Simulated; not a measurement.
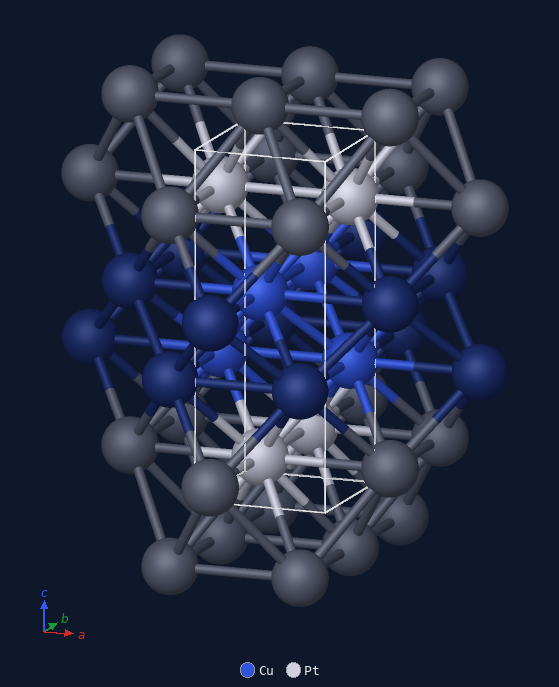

We look at a ball-and-stick model of the crystal slightly off an axis. Lines trace the edges of the conventional unit cell. Outside the box, the atoms bonded to those within are drawn, in fainter colours. Cell: a = 2.77 Å, b = 2.77 Å, c = 7.20 Å, α = 90.00°, β = 90.00°, γ = 90.00°.

Its origin is a structure type filled with these elements by a generator (whether the compound takes this form wasn't checked). Earlier steps of the study may have refined or changed the cell and positions. The program was used for an electronic-structure calculation on it.

Caption:

The formula is CuPt. The atoms follow space group P4/nmm (No. 129); the Bravais lattice is primitive tetragonal. One cell contains 2 Cu, 2 Pt, 4 atoms in all. As the bonds are drawn, the neighbour counts come to Cu 12 and Pt 12.

Electronic-structure method: DFT PBE, scalar-relativistic, plane waves, PAW. Parameters: a kinetic-energy cutoff of 420 eV, k-grid 16×16×8, Gaussian smearing of 0.1 eV, no spin polarisation.

Metal or not?

A metal: bands cross the Fermi level.

What does a Bader analysis give?

Cu +0.20 e; Pt -0.20 e.

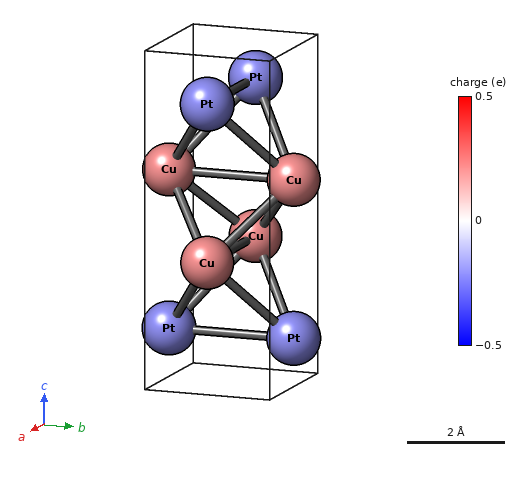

The atoms coloured by those charges. The run's cell of 4 atoms is drawn.

Has the structure come to rest?

Yes. All forces vanish to within 0.01 eV/Å. The pressure is 0.0 GPa, close to zero.

Timing: the PBE single point behind this (4 atoms in its input) took 1.7 min on one thread of Arm Neoverse V1, with a peak memory of 0.84 GiB. Command: `dft run input.yaml --threads 1 --pin off --max-ram 3072MiB --backend cpu --events-out ev --progress --plain --runs-dir out`. The host was shared, so the time is rough. The program was a development build.
